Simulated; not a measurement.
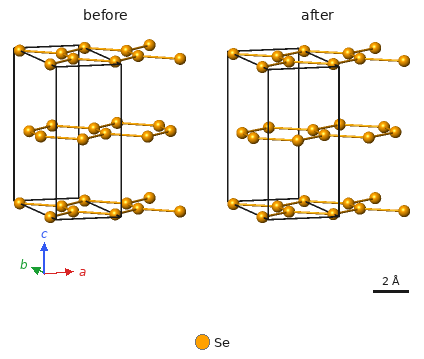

The structure of a crystal of Se (built on the C_69 type) before (left) and after (right) a relaxation, at one scale.

A ball-and-stick model of the conventional cell (4 times the calculation's cell), repeated 2 × 1 × 1 with one cell outlined, seen slightly off an axis. Lengths and directions refer to the drawn axes.

Case: C type (Fmmm, No. 69).

The calculation used DFT PBE, scalar-relativistic, plane waves, PAW. Set-up: plane-wave cutoff 420 eV; k-point mesh 16 × 16 × 16; occupations gaussian; smearing width 0.1 eV; no spin polarisation; cell and atoms relaxed; force threshold 0.01 eV/Å; at most 80 steps.

### What changed between the two?

The run was cut off at its time limit before it had confirmed the relaxation, so the last structure need not be the relaxed one. The energy falls by 6.8 meV per atom in 5 geometry steps. Largest force component: 0.079 eV/Å at the start, 0.00033 eV/Å at the end. The pressure goes from −0.25 to −0.01 GPa. The largest moves relative to the cell, 0.029 Å, are those of Se atoms. The volume changes by +2.8 %, with a 3.988 → 4.355 Å (+9.2 %), b 8.450 → 8.091 Å (−4.2 %), c 9.055 → 8.899 Å (−1.7 %). Among the contacts that change: Se–Se 2.757 → 2.803 Å, Se–Se 2.321 → 2.281 Å. Bond angles that change, for instance: Se–Se–Se 92.7° → 102.0°, Se–Se–Se 133.7° → 129.0°. The space group stays Fmmm (No. 69). The run took roughly 10 core-minutes on a shared host.
